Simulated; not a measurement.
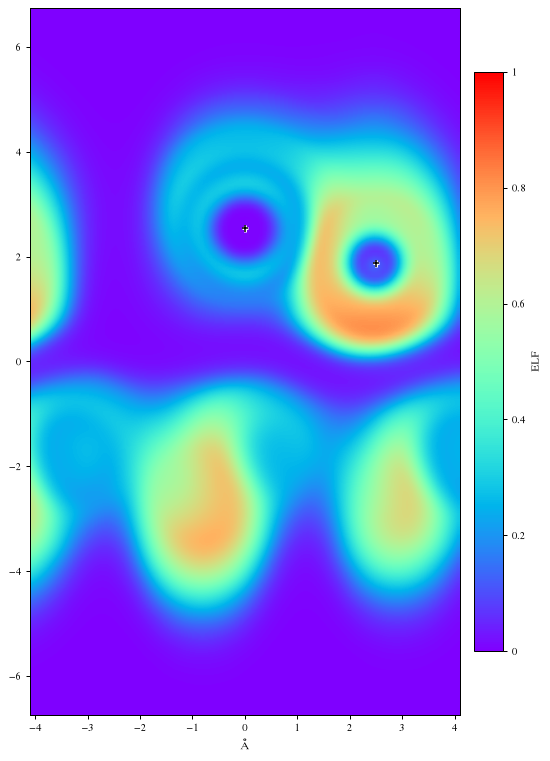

The electron localisation function on a plane through atoms (crosses mark nuclei in the plane).

These are results of DFT PBE+D3(BJ), scalar-relativistic, plane waves, PAW, not measurements.

Candidates:
A. Zn$_{4}$O$_{5}$ (slab), a = 6.54 Å, b = 6.54 Å, c = 15.50 Å, α = 90.00°, β = 90.00°, γ = 120.00°. A point of a scan over the structure, not its minimum; not relaxed (largest force 2.0 eV/Å); PAW files of the earlier set (soft_1); the program warned that a starting moment wasn't kept; spin-polarised, but the moments vanished.
B. InAs (slab), a = 4.34 Å, b = 4.34 Å, c = 18.84 Å, α = 90.00°, β = 90.00°, γ = 120.00°. A point of a scan over the structure, not its minimum; PAW files of the earlier set (soft_1).
C. C (slab), a = 2.47 Å, b = 2.47 Å, c = 17.50 Å, α = 90.00°, β = 90.00°, γ = 120.00°. A point of a scan over the structure, not its minimum; PAW files of the earlier set (soft_1).

Which candidate gave the map?

Candidate B: InAs on the (110) plane of the calculation cell, a cut from vacuum to vacuum, which holds In and As. In–As (2.59 Å): the ELF is about 0.55 at the midpoint.

Wall time of the runs: PBE+D3(BJ) single point (2 runs, 4 atoms), 4.1 to 22 s each on one thread of Arm Neoverse V2; PBE+D3(BJ) relaxation (9 atoms), 7.5 min on 4 threads of Arm Neoverse N1. This isn't a like-for-like benchmark. The hosts were shared with other jobs. The program was a development build.
